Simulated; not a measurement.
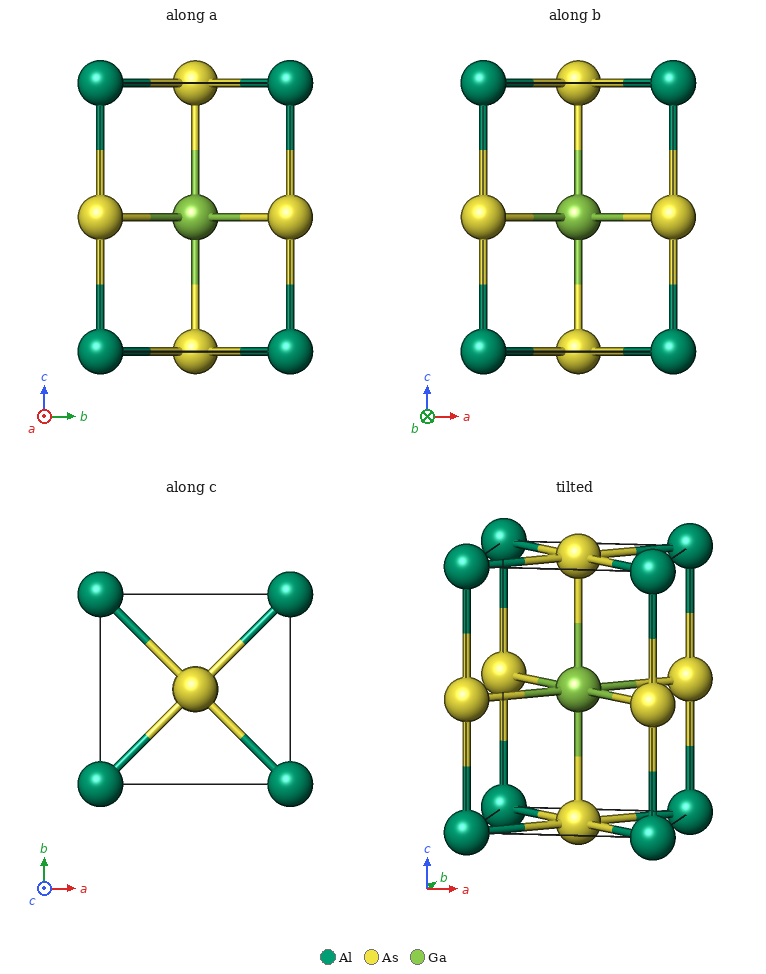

An orthographic ball-and-stick view of the structure, along the a axis, along the b axis, along the c axis and slightly off an axis. The wireframe shows the conventional unit cell.

Lattice parameters: a = 3.7467 Å, b = 3.7467 Å, c = 5.3000 Å, α = 90.000°, β = 90.000°, γ = 90.000°.

Express the structure as a CIF in P1 with every atom of the cell.

Answer.
```cif
data_structure
_symmetry_space_group_name_H-M 'P 1'
_symmetry_Int_Tables_number 1
_cell_length_a 3.7467
_cell_length_b 3.7467
_cell_length_c 5.3000
_cell_angle_alpha 90.000
_cell_angle_beta 90.000
_cell_angle_gamma 90.000
_cell_volume 74.40
loop_
_atom_site_label
_atom_site_type_symbol
_atom_site_fract_x
_atom_site_fract_y
_atom_site_fract_z
_atom_site_occupancy
Al1 Al 0.0000 0.0000 0.0000 1
As1 As 0.0000 0.0000 0.5000 1
Ga1 Ga 0.5000 0.5000 0.5000 1
As2 As 0.5000 0.5000 0.0000 1
```

Provenance: a structure type filled with these elements by a generator (whether the compound takes this form wasn't checked). Earlier steps of the study may have refined or changed the cell and positions. It went into a calculation with the program.

The r2SCAN single point behind this (4 atoms in its input) took 12 s on 2 threads of Arm Neoverse V1. Launch command: `dft run input.yaml --threads 2 --pin off --max-ram 2211MiB --backend cpu --events-out ev --progress --plain --runs-dir out`. The host was shared, so the time is rough. The program was a development build.
